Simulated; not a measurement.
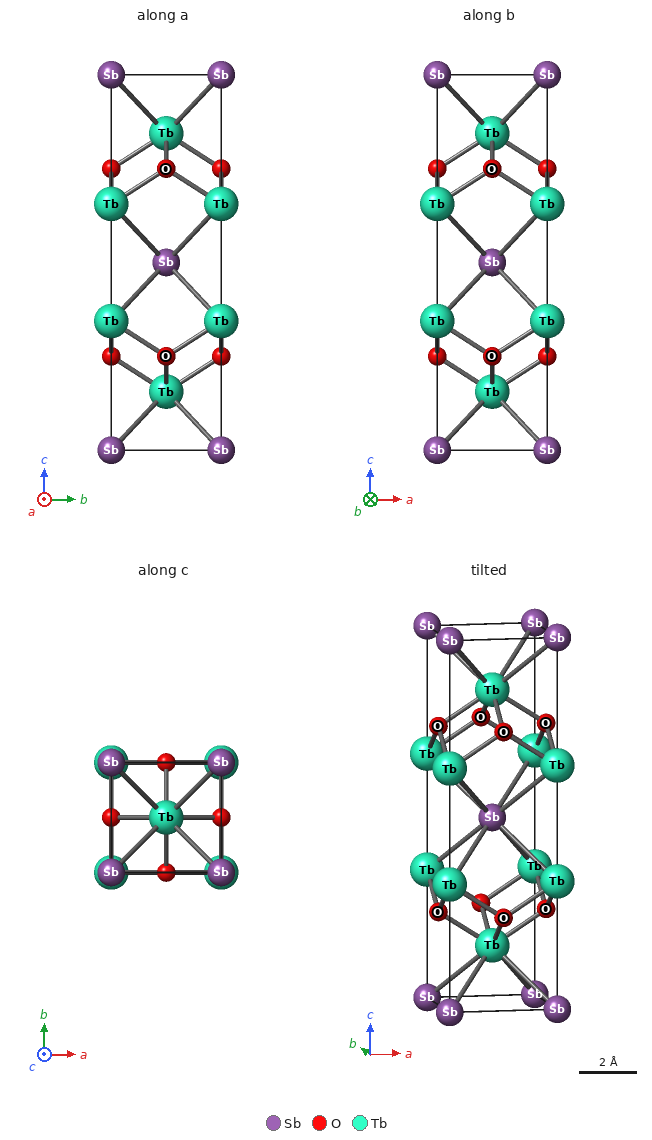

Shown here is a ball-and-stick view of the crystal, taken along the a axis, along the b axis, along the c axis and slightly off an axis. Thin lines show the conventional unit cell, with boundary atoms drawn in all their periodic places.

Lattice parameters: a = 3.926 Å, b = 3.926 Å, c = 13.405 Å, α = 90.00°, β = 90.00°, γ = 90.00°.

### From the views, write a table of Wyckoff sites, with free fractional coordinates to two decimals.

Space group I4/mmm (No. 139).
| atom | site | x | y | z |
| --- | --- | --- | --- | --- |
| Sb | 2a | 0.00 | 0.00 | 0.00 |
| O | 4d | 0.50 | 0.00 | 0.25 |
| Tb | 4e | 0.00 | 0.00 | 0.34 |

Provenance: a generated cell, made by putting these elements into a known structure type (the compound may or may not exist in this form); not relaxed. It went into a calculation with the program.

At this level of theory the cell isn't at rest (stretched, at -9 GPa), so its distances can differ from those at equilibrium, the more so the softer the solid.

The run behind this (5 atoms in its input) took 7.9 min on 2 threads (processor not recorded). The program was a development build.
